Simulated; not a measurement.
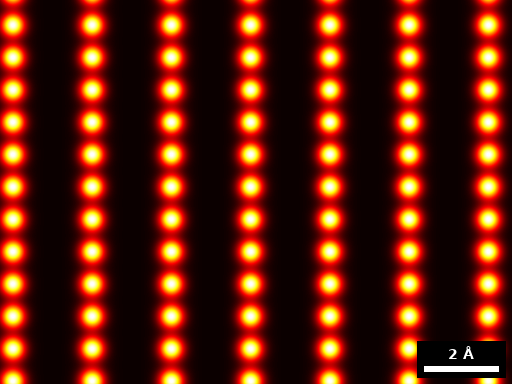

HAADF-like image of Ru (Im-3m, No. 229) along [211]. The image is simulated as a sum over atoms of Z^1.8, blurred by a 0.51 Å probe (no channelling). The probe carries 15 % of its weight in a tail 2.5 times as wide. Structure used: the geometry relaxed with the program, DFT, r2SCAN, plane waves (500 eV) with PAW, scalar-relativistic; the starting structure was generated, so it need not be a known form of this composition.

> What can be read from this image?

The columns repeat on a rectangular net of 0.88 × 2.17 Å (plane group p2mm). All columns are alike (Ru). The shortest distance between visible columns is 0.88 Å in projection. Along the beam the structure repeats every 7.51 Å (by the cell; the image doesn't show it).

A run of the r2SCAN relaxation behind this needed 23 s of wall time on 2 threads of Arm Neoverse V1, with a peak memory of 0.34 GiB. The host was shared, and the program was a development build.
